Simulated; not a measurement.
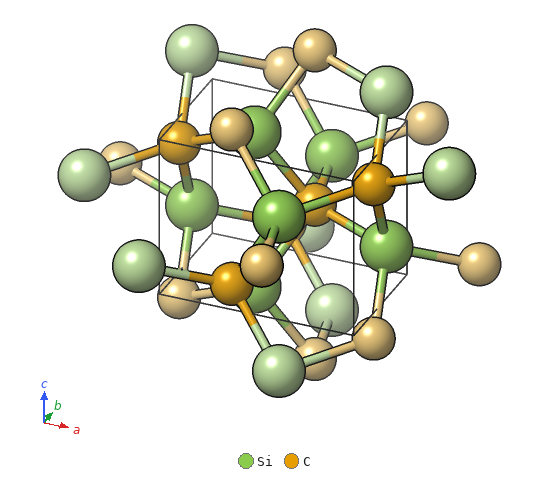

This ball-and-stick model is shown slightly off an axis. Lines trace the edges of the conventional unit cell. Atoms outside the box are added where they are bonded to one inside, in fainter colours. Cell: a = 4.91 Å, b = 4.91 Å, c = 3.00 Å, α = 90.00°, β = 90.00°, γ = 120.00°.

The model was built from a structure type filled with these elements by a generator (whether the compound takes this form wasn't checked). Earlier steps of the study may have refined or changed the cell and positions. A calculation with the program used it as input.

### Describe the crystal.

Its composition is SiC. The symmetry is that of P3_221 (No. 154), on a primitive hexagonal lattice. In the cell are 3 Si, 3 C, which makes 3 formula units. The neighbours of Si are four C in a distorted tetrahedral arrangement at about 1.9 Å. C is coordinated by four Si in a distorted tetrahedral arrangement at about 1.9 Å. The bonds build a three-dimensional framework.

Level of theory and settings: unnamed code, DFT PBE, scalar-relativistic, plane waves, PAW, a kinetic-energy cutoff of 420 eV, a 6×6×10 sampling of the Brillouin zone, Gaussian smearing of 0.02 eV, no spin polarisation.

### How large a gap does the method give, if there is one?

A semiconductor at this level, with a gap of 1.17 eV, indirect.

### What charge does Bader's analysis assign to each element?

Si +2.68 e; C -2.68 e.

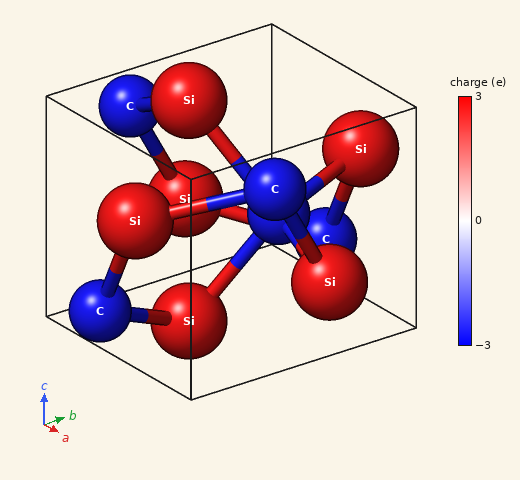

The atoms coloured by those charges. The run's cell of 6 atoms is drawn.

### Does the calculation find this structure at rest?

Yes. All forces vanish to within 0.01 eV/Å. The pressure is 0.0 GPa, close to zero.

The PBE single point behind this (6 atoms in its input) took 2 min on one thread of Arm Neoverse V1, with a peak memory of 0.38 GiB. Launch command: `dft run input.yaml --threads 1 --pin off --max-ram 2560MiB --backend cpu --events-out ev --progress --plain --runs-dir out`. The host was shared, and the program was a development build.
